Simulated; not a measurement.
```yaml
crystal:
  lattice:
    - [3.85671, 0.00000, 0.00000]
    - [0.00000, 3.85671, 0.00000]
    - [0.00000, 0.00000, 4.81847]
  atoms:
    - { symbol: Hf, position: [0.50000, 0.00000, 0.17687] }
    - { symbol: Hf, position: [0.00000, 0.50000, 0.82313] }
    - { symbol: N, position: [0.00000, 0.00000, 0.01660] }
    - { symbol: N, position: [0.50000, 0.50000, 0.00000] }
```

Space group Pmm2; started from the PbO prototype, which need not be the ambient phase; changed on purpose from its base cell (atom 3 (N) moved 0.08 A along z); not relaxed (largest force 0.7 eV/Å).

These are results of DFT PBE, scalar-relativistic, plane waves, PAW, not measurements.

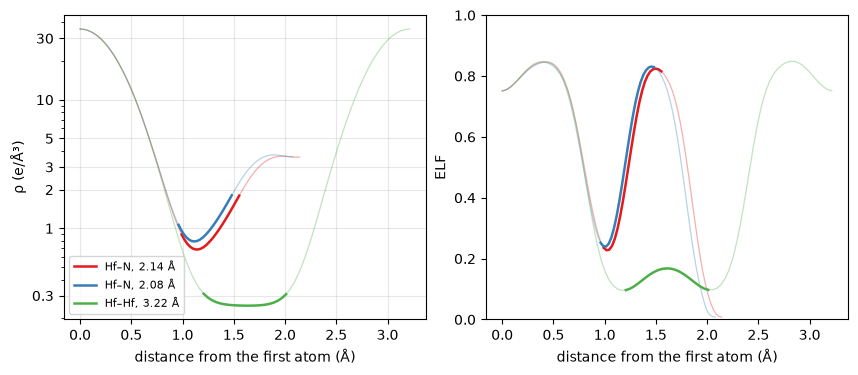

HfN. Valence electron density and electron localisation function along straight lines between neighbouring atoms. Thin, pale parts lie inside the atomic spheres.

In a PAW calculation such maps are meaningful between the atoms, not at the nuclei.

> What can be read from the curves?

Hf–N (2.14 Å): ρ at the midpoint is about 0.72 e/Å³; the ELF peaks at about 0.80 in the valence shell of N, 0.6 Å from its nucleus, and is about 0.25 at the midpoint: no localised pair shows between them.
Hf–N (2.08 Å): the density is about 0.85 e/Å³ at the midpoint; the ELF peaks at about 0.85 in the valence shell of N, 0.6 Å from its nucleus, and drops to about 0.25 between the two atoms (no shared electron pair shows on this line).
Hf–Hf (3.22 Å): the density is about 0.25 e/Å³ at the midpoint; the ELF is about 0.15 at the midpoint; no localised pair shows between them.

Cost: the PBE single point behind this (4 atoms in its input) took 44 s (wall time) on 2 threads of Arm Neoverse V2, with a peak memory of 0.58 GiB. Command: `dft run input.yaml --threads 2 --pin off --max-ram 2662MiB --backend cpu --events-out ev --progress --plain --runs-dir out`. The host was shared with other jobs. The program was a development build.
